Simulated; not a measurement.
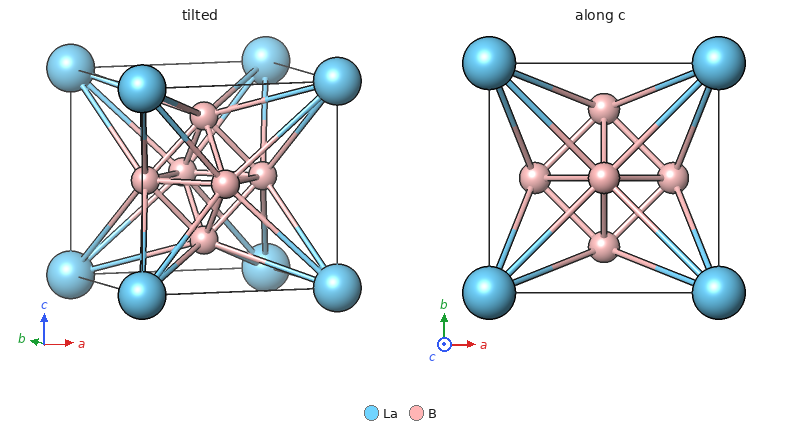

The crystal in a ball-and-stick representation, seen slightly off an axis and along the c axis. The edges of the conventional unit cell are marked.

LaB$_{6}$, CaB₆ type, space group Pm-3m (No. 221), a = 4.155 Å, b = 4.155 Å, c = 4.155 Å, α = 90.00°, β = 90.00°, γ = 90.00°. Origin of the cell: a structure type known for this compound. Earlier steps of the study may have refined or changed the cell and positions. The program was used for an electronic-structure calculation on it.

This one geometry was computed with an electronic-structure code (DFT, plane waves, PAW) at four levels of theory: LDA, PBE with spin-orbit coupling, r2SCAN and PBEsol.

Question: Which level gives the highest pressure at this volume, and what does that say about its equilibrium volume?

Answer: Highest: PBE with spin-orbit coupling (0.0 GPa) and r2SCAN (-0.4 GPa), which points to the largest equilibrium volume. Lowest, with the smallest volume: LDA (-7.4 GPa). Levels within 0.5 GPa of each other can't be told apart.

Question: How does the band gap change with the level of theory?

Answer: All levels give a metal.

Question: Collect the results in a table.

Answer:
| level | cutoff (eV) | k-mesh of the run's cell | gap (eV) | pressure (GPa) |
| --- | --- | --- | --- | --- |
| LDA | 420 | 8×8×8 | metal | -7.4 |
| PBE with spin-orbit coupling | 420 | 8×8×8 | metal | 0.0 |
| r2SCAN | 500 | 8×8×8 | metal | -0.4 |
| PBEsol | 420 | 8×8×8 | metal | -3.2 |

Gaps are taken on the k-mesh, the band path or extra points of each run.

Wall times with 7 atoms in the input: LDA single point, 1.4 s; PBEsol single point, 1.4 s; r2SCAN single point, 3.1 s; PBE single point with spin-orbit coupling, 11 s. They ran on 4 threads of Arm Neoverse V1. Launch command: `dft run input.yaml --threads 4 --pin off --max-ram 8192MiB --backend cpu --events-out ev --progress --plain --runs-dir out`. Each time covers all that its run computed. The hosts were shared, so the times are rough. The program was a development build.
